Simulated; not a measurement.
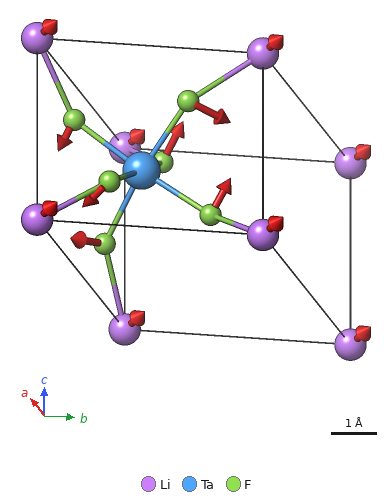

One vibrational mode of crystalline LiTaF6 (a generated structure) at the zone centre. The red arrows give the relative displacements of the atoms. A ball-and-stick model of the cell of the calculation, seen from a free direction.

Method: DFT PBE, scalar-relativistic, plane waves, PAW. (plane-wave cutoff 420 eV; k-point mesh 6 × 6 × 6; occupations fixed; no spin polarisation)

Frequencies are those without the non-analytic (LO–TO) term.

> Give the character and frequency of this mode.

This is a doubly degenerate mode (one member of the set is drawn) at 272 cm⁻¹, optical level 9 of 13, counted from below (close levels taken together). The kinetic energy is shared as F 96 %, Li 3 %, Ta 1 %.

Time and hardware: the PBE phonon run behind this took 9.6 min of wall time on 4 threads of Arm Neoverse V1, with a peak memory of 1.9 GiB. The host was shared with other jobs. The program was a development build.
